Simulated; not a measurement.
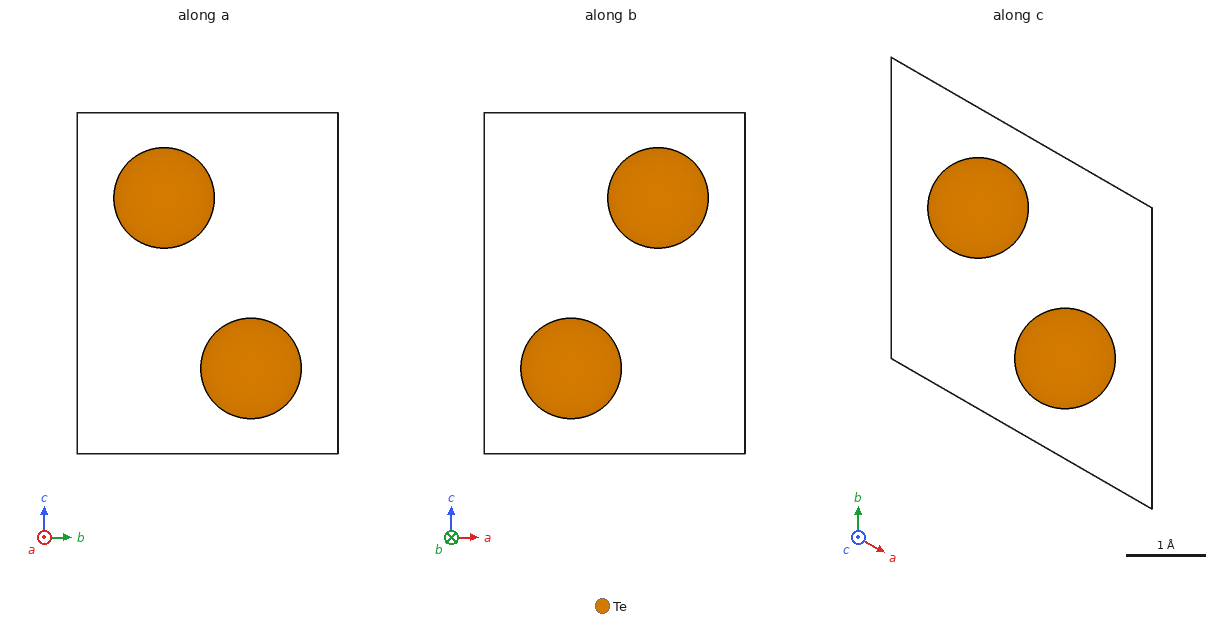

Spheres-only drawing of the structure, looking along the a axis, along the b axis and along the c axis. The parallelepiped is the conventional unit cell.

Lattice parameters: a = 3.8359 Å, b = 3.8359 Å, c = 4.3438 Å, α = 90.000°, β = 90.000°, γ = 120.000°.

Q: Give the structure in the form of a CIF in P1 with every atom of the cell.

A:
```cif
data_structure
_symmetry_space_group_name_H-M 'P 1'
_symmetry_Int_Tables_number 1
_cell_length_a 3.8359
_cell_length_b 3.8359
_cell_length_c 4.3438
_cell_angle_alpha 90.000
_cell_angle_beta 90.000
_cell_angle_gamma 120.000
_cell_volume 55.35
loop_
_atom_site_label
_atom_site_type_symbol
_atom_site_fract_x
_atom_site_fract_y
_atom_site_fract_z
_atom_site_occupancy
Te1 Te 0.3333 0.6667 0.2500 1
Te2 Te 0.6667 0.3333 0.7500 1
```

Provenance: a structure type filled with this element by a generator (whether the element takes this form wasn't checked). Earlier steps of the study may have refined or changed the cell and positions. A calculation with the program used it as input.

Cost: the run behind this (2 atoms in its input) took 2.5 s (wall time) on 2 threads of Arm Neoverse V1. The host was shared, so the time is rough. The program was a development build.
